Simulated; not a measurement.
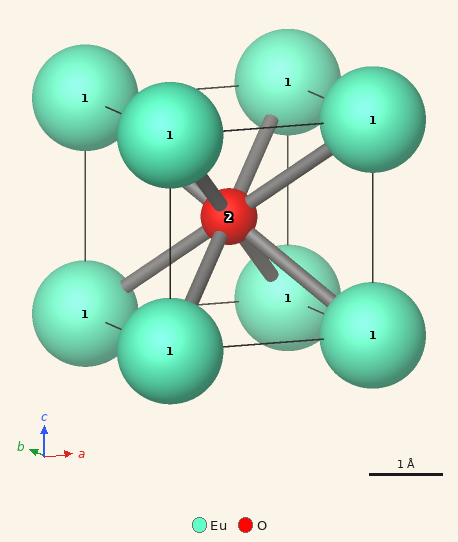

**Figure 1.** The input geometry (ball-and-stick view of the cell of the calculation, seen slightly off an axis; atoms are numbered from 1 in the order of the input). An atom can appear more than once, as a periodic image. Near neighbours in the periodic cell (some may lie outside the picture): Eu has 8 O at 2.62 Å; O has 8 Eu at 2.62 Å.

# Phonon calculation, with input and output: EuO (part 1 of 3)

- system: EuO (Pm-3m, 2 atoms in the cell)
- method: DFT PBEsol, scalar-relativistic, plane waves, PAW, spin-polarised

The structure was built on a prototype by a generator; it need not be a known phase. It belongs to a series of runs on one base structure; here: phonons by finite displacements. Figures and captions count atoms from 1; the log counts them from 0 in places.

What the program printed:
```
Warning: checkpoint.read: spin seed differs: saved 3503d29f101e…, current 25f7795c8300…; the loaded state replaces the seed-built initial guess (but the starting_ns of a DFT+U solve that opens without the state's occupation matrices), so the run may converge into the producing seed's basin, or, where the symmetry group that follows from this deck's starting moments and starting_ns does not hold the saved magnetisation, lose that magnetisation at its first build. Where atoms have moved since the state was saved, this difference can also decide whether moments are moved with them. A self-consistent run of this deck without the state starts from its starting moments and, under a DFT+U term, its starting_ns
Engine: dft, aarch64-unknown-linux-gnu
Pseudopotentials: kind: paw
Pseudopotential: Eu, paw, valence charge 17, recommended cutoff 420 eV (normal), Eu.paw
Pseudopotential: O, paw, valence charge 6, recommended cutoff 420 eV (normal), O.paw
Functional definition: PBEsol
  exchange = pbesol_x
  correlation = pbesol_c
the saved state is of the input's cell: this run first makes a single point of that cell from it, for its supercell to start from
Crystal: 2 atoms, lattice volume = 27.783 Å³
Basis set: ecut = 420 eV, 515 PW (Γ), exchange–correlation on 48×48×48 points (8 copies of the dense FFT grid, shifted against one another)
Bands: 20, of which v1, the nominal top of the filled ones, is band 12 counted from 1 (11 counted from 0)
Symmetry: 48 space group operations
Space group: Pm-3m (ITA 221), of the structure as read, at distance tolerance 3.0e-5 Å
Magnetic group: BNS 221.92 (UNI 1594), of the structure as read, at distance tolerance 3.0e-5 Å
k-points: 84 of 1728
Non-local potential: Eu, projectors of the file, l = 0: 3, l = 1: 2, l = 2: 2, l = 3: 3
Non-local potential: O, projectors of the file, l = 0: 2, l = 1: 2, l = 2: 1
PAW form: soft (Blöchl's): semilocal exchange-correlation on the pseudo side does not see the compensation charge
PAW frozen core: Eu, regenerated for the run's functional, and the local potential with it (the file was generated under x = pbe(κ = 0.804, μ = 0.2195149727645171), c = pbe(β = 0.06672455060314922))
PAW frozen core: O, regenerated for the run's functional, and the local potential with it (the file was generated under x = pbe(κ = 0.804, μ = 0.2195149727645171), c = pbe(β = 0.06672455060314922))
PAW one-centre angular grid: Eu, 590 points (default); XC on 64 Gauss nodes
PAW one-centre angular grid: O, 110 points (default); XC on 64 Gauss nodes
Initial density: read from a saved state, or passed on in memory by an earlier SCF of this step, an earlier step, the calling program or the single point that the run made first
Starting moments: Σ|m| = 7.35 μB on 1 of 2 sites; this step starts from the density that it was given
Initial wavefunctions: pseudopotential atomic-orbital guess
Functional: x = pbesol(κ = 0.804, μ = 0.12345679012345678), c = pbesol(β = 0.046)
SCF 1 converged in 6 iterations: F = -9227.645329 eV  dr2 = 6.67e-8
  greatest PAW one-centre occupation: 1.000 electrons in one spin orbital (limit 2), on the Eu atom at site 0 (counted from 0), in its partial waves of l = 0
a single point of the input's cell can leave the moments in the input for a lower state (scf.lower_state_search): this run first made a single point of its cell. This run's own SCFs start from the density of the state that the single point found, with the moments in the input. The single point stayed on the moments in the input.
Crystal: 16 atoms, lattice volume = 222.267 Å³
Basis set: ecut = 420 eV, 4385 PW (Γ), exchange–correlation on 90×90×90 points (8 copies of the dense FFT grid, shifted against one another)
Bands: 145, of which v1, the nominal top of the filled ones, is band 92 counted from 1 (91 counted from 0)
Symmetry: 384 space group operations
k-points: 20 of 216
Initial density: handed on by an earlier stage of this run
Starting moments: Σ|m| = 58.8 μB on 8 of 16 sites; this step starts from the density that it was given
Initial wavefunctions: those handed on with the density
SCF iter   1: F=—  HF=-73821.162631 eV  |F-HF|=—  |Δ(HF+E_count)|=         —  Δρ=1.84e-7 (↑1.84e-7 ↓7.23e-8)  dr2=5.17e-11  dr2_m=2.32e-11  M=55.882 μB ∫|m|=56.876 μB  β_m=0.30  ethr=1.00e-12  ⟨swp⟩=3.0  Hψ=14552  notcnv=0
preconditioner: auto → Kerker (q_TF=auto, 2.644 Å⁻¹)  [metal: Δε(μ)=0.028 eV  Ē_g=12.601 eV  σ=0.150 eV  W_gap=0.10  n_scr=80 (ndim 8)  ℏωp=32.3 eV  f_vac=0.000  D(μ)=11.48/eV (n_scr^D=92)]
spin=Collinear: Kerker preconditioning applied to the charge; magnetization (m = ρ↑ − ρ↓) channel mixes plain (no charge-response kernel on spin).
SCF iter   2: F=-73821.162631 eV  HF=-73821.162631 eV  |F-HF|=1.46e-11  |Δ(HF+E_count)|=  1.46e-11  Δρ=5.69e-8 (↑5.69e-8 ↓5.22e-8)  dr2=4.95e-13  dr2_m=5.87e-12  M=55.882 μB ∫|m|=56.876 μB  ethr=1.00e-12  ⟨swp⟩=4.0  Hψ=14386  notcnv=0
SCF 2 converged in 2 iterations: F = -73821.162631 eV  dr2 = 4.95e-13
  greatest PAW one-centre occupation: 1.000 electrons in one spin orbital (limit 2), on the Eu atom at site 14 (counted from 0), in its partial waves of l = 0
iter 1 solved again at ethr=7.34e-9 eV; its pass at ethr=3.10e-3 eV (dr2=1.69e-6 eV) is discarded
SCF iter   1: F=—  HF=-9227.645329 eV  |F-HF|=—  |Δ(HF+E_count)|=         —  Δρ=1.32e-6 (↑1.32e-6 ↓1.90e-7)  dr2=3.01e-10  dr2_m=1.27e-10  M=6.985 μB ∫|m|=7.110 μB  β_m=0.30  ethr=7.34e-9  ⟨swp⟩=4.1  Hψ=26875  notcnv=0
preconditioner: auto → none  [metal: Δε(μ)=0.028 eV  Ē_g=13.318 eV  σ=0.150 eV  W_gap=0.10  n_scr=6 (ndim 8)  ℏωp=32.3 eV  f_vac=0.000  D(μ)=1.43/eV (n_scr^D=18)]
SCF iter   2: F=-9227.645329 eV  HF=-9227.645329 eV  |F-HF|=1.01e-9  |Δ(HF+E_count)|=   3.14e-8  Δρ=1.95e-6 (↑1.95e-6 ↓1.59e-7)  dr2=8.88e-10  dr2_m=2.21e-10  M=6.985 μB ∫|m|=7.110 μB  ethr=1.31e-12  ⟨swp⟩=6.5  Hψ=11552  notcnv=0
SCF 3 converged in 2 iterations: F = -9227.645329 eV  dr2 = 8.88e-10
phonons: the bands overlap, so this run is a metal and interpolates without the dipole-dipole term. If the crystal is really an insulator or semiconductor, its LO-TO splitting is missing
Symmetry: 6 space group operations
k-points: 32 of 216 (time reversal used)
iter 1 solved again at ethr=8.85e-9 eV; its pass at ethr=3.10e-3 eV (dr2=1.63e-5 eV) is discarded
SCF iter   1: F=—  HF=-73821.162749 eV  |F-HF|=—  |Δ(HF+E_count)|=         —  Δρ=9.79e-5 (↑9.79e-5 ↓6.21e-5)  dr2=5.40e-5  dr2_m=1.08e-6  M=55.882 μB ∫|m|=56.876 μB  β_m=0.30  ethr=8.85e-9  ⟨swp⟩=4.3  Hψ=41563  notcnv=0  defer=66
eigensolver tolerance schedule calibrated: the retry pair's looser diagonalisation under-reported the residual by θ = 0.70 (0.13/decade); ethr = c·dr2/N_el runs at the constant in force after the calibration composes with the one it found (an armed cap, an earlier calibration), c = 6.3e-2
spin=Collinear: Kerker preconditioning applied to the charge; magnetization (m = ρ↑ − ρ↓) channel mixes plain (no charge-response kernel on spin).
SCF iter   2: F=—  HF=-73821.162738 eV  |F-HF|=—  |Δ(HF+E_count)|=   1.12e-5  Δρ=6.33e-5 (↑6.33e-5 ↓4.60e-5)  dr2=2.70e-5  dr2_m=3.16e-7  M=55.882 μB ∫|m|=56.876 μB  β_m=0.56  ethr=8.85e-9  ⟨swp⟩=2.1  Hψ=12121  notcnv=0  defer=66
SCF iter   3: F=—  HF=-73821.162730 eV  |F-HF|=—  |Δ(HF+E_count)|=   7.54e-6  Δρ=4.73e-5 (↑4.73e-5 ↓1.07e-5)  dr2=6.36e-6  dr2_m=1.15e-6  M=55.882 μB ∫|m|=56.876 μB  β_m=0.62  ethr=8.85e-9  ⟨swp⟩=2.3  Hψ=13976  notcnv=0  defer=66
SCF iter   4: F=—  HF=-73821.162613 eV  |F-HF|=—  |Δ(HF+E_count)|=   1.18e-4  Δρ=1.12e-4 (↑1.12e-4 ↓8.13e-6)  dr2=3.16e-5  dr2_m=6.44e-6  M=55.882 μB ∫|m|=56.876 μB  β_m=0.42  ethr=2.18e-9  ⟨swp⟩=2.0  Hψ=10752  notcnv=0  defer=66  recentre
SCF iter   5: F=—  HF=-73821.162611 eV  |F-HF|=—  |Δ(HF+E_count)|=   1.37e-6  Δρ=1.85e-5 (↑1.85e-5 ↓3.48e-6)  dr2=9.57e-7  dr2_m=1.73e-7  M=55.882 μB ∫|m|=56.876 μB  β_m=0.35  ethr=2.18e-9  ⟨swp⟩=1.9  Hψ=10991  notcnv=0  defer=66
SCF iter   6: F=—  HF=-73821.162611 eV  |F-HF|=—  |Δ(HF+E_count)|=   1.17e-8  Δρ=1.75e-5 (↑1.75e-5 ↓3.40e-6)  dr2=8.47e-7  dr2_m=1.55e-7  M=55.882 μB ∫|m|=56.876 μB  β_m=0.26  ethr=3.28e-10  ⟨swp⟩=1.5  Hψ=9853  notcnv=0  defer=66
SCF iter   7: F=—  HF=-73821.162611 eV  |F-HF|=—  |Δ(HF+E_count)|=   3.84e-8  Δρ=6.69e-6 (↑6.69e-6 ↓2.70e-6)  dr2=1.64e-7  dr2_m=2.19e-8  M=55.882 μB ∫|m|=56.876 μB  β_m=0.57  ethr=2.90e-10  ⟨swp⟩=1.0  Hψ=8115  notcnv=0  defer=66
SCF iter   8: F=—  HF=-73821.162611 eV  |F-HF|=—  |Δ(HF+E_count)|=   3.23e-8  Δρ=1.86e-5 (↑1.86e-5 ↓1.17e-6)  dr2=8.33e-7  dr2_m=1.76e-7  M=55.882 μB ∫|m|=56.876 μB  β_m=0.34  ethr=5.62e-11  ⟨swp⟩=2.3  Hψ=13340  notcnv=0  defer=66  recentre
SCF iter   9: F=—  HF=-73821.162611 eV  |F-HF|=—  |Δ(HF+E_count)|=   4.38e-8  Δρ=2.12e-6 (↑2.12e-6 ↓6.56e-7)  dr2=1.55e-8  dr2_m=2.18e-9  M=55.882 μB ∫|m|=56.876 μB  β_m=0.30  ethr=5.62e-11  ⟨swp⟩=1.5  Hψ=9914  notcnv=0  defer=66
SCF iter  10: F=—  HF=-73821.162611 eV  |F-HF|=—  |Δ(HF+E_count)|=  8.59e-10  Δρ=4.92e-7 (↑4.72e-7 ↓4.92e-7)  dr2=2.30e-9  dr2_m=6.71e-11  M=55.882 μB ∫|m|=56.876 μB  β_m=0.42  ethr=5.31e-12  ⟨swp⟩=2.3  Hψ=13258  notcnv=0  defer=66
SCF iter  11: F=—  HF=-73821.162611 eV  |F-HF|=—  |Δ(HF+E_count)|=  1.75e-10  Δρ=3.04e-7 (↑3.04e-7 ↓2.30e-7)  dr2=1.04e-9  dr2_m=3.68e-11  M=55.882 μB ∫|m|=56.876 μB  β_m=0.60  ethr=1.00e-12  ⟨swp⟩=2.2  Hψ=12057  notcnv=0  defer=66
SCF iter  12: F=—  HF=-73821.162611 eV  |F-HF|=—  |Δ(HF+E_count)|=  1.02e-10  Δρ=2.82e-7 (↑2.82e-7 ↓1.12e-7)  dr2=3.60e-10  dr2_m=3.61e-11  M=55.882 μB ∫|m|=56.876 μB  β_m=0.68  ethr=1.00e-12  ⟨swp⟩=1.3  Hψ=8362  notcnv=0  defer=66
SCF iter  13: F=—  HF=-73821.162611 eV  |F-HF|=—  |Δ(HF+E_count)|=  5.53e-10  Δρ=1.89e-7 (↑1.89e-7 ↓4.58e-8)  dr2=1.29e-10  dr2_m=1.76e-11  M=55.882 μB ∫|m|=56.876 μB  β_m=0.65  ethr=1.00e-12  ⟨swp⟩=1.0  Hψ=8115  notcnv=0  defer=66
SCF iter  14: F=—  HF=-73821.162611 eV  |F-HF|=—  |Δ(HF+E_count)|=  2.04e-10  Δρ=1.32e-6 (↑1.32e-6 ↓2.34e-8)  dr2=4.26e-9  dr2_m=8.86e-10  M=55.882 μB ∫|m|=56.876 μB  β_m=0.37  ethr=1.00e-12  ⟨swp⟩=1.3  Hψ=8501  notcnv=0  defer=66  recentre
SCF iter  15: F=—  HF=-73821.162611 eV  |F-HF|=—  |Δ(HF+E_count)|=  2.04e-10  Δρ=8.83e-8 (↑8.83e-8 ↓2.02e-8)  dr2=2.31e-11  dr2_m=3.73e-12  M=55.882 μB ∫|m|=56.876 μB  β_m=0.32  ethr=1.00e-12  ⟨swp⟩=1.1  Hψ=8260  notcnv=0  defer=66
SCF iter  16: F=-73821.162611 eV  HF=-73821.162611 eV  |F-HF|=0.00e0  |Δ(HF+E_count)|=    0.00e0  Δρ=3.69e-8 (↑3.69e-8 ↓1.87e-8)  dr2=4.45e-12  dr2_m=5.75e-13  M=55.882 μB ∫|m|=56.876 μB  ethr=1.00e-12  ⟨swp⟩=6.0  Hψ=40978  notcnv=0
SCF 4 converged in 16 iterations: F = -73821.162611 eV  dr2 = 4.45e-12
Symmetry: 4 space group operations
k-points: 52 of 216 (time reversal used)
iter 1 solved again at ethr=1.59e-8 eV; its pass at ethr=3.10e-3 eV (dr2=2.93e-5 eV) is discarded
```

Cost: the PBEsol phonon run behind this took 4.1 min of wall time on 4 threads of Arm Neoverse V2, with a peak memory of 2.9 GiB. The command was `dft run input.yaml --threads 4 --pin off --max-ram 8192MiB --backend cpu --events-out ev --progress --plain --runs-dir out`. The host was shared, and the program was a development build.
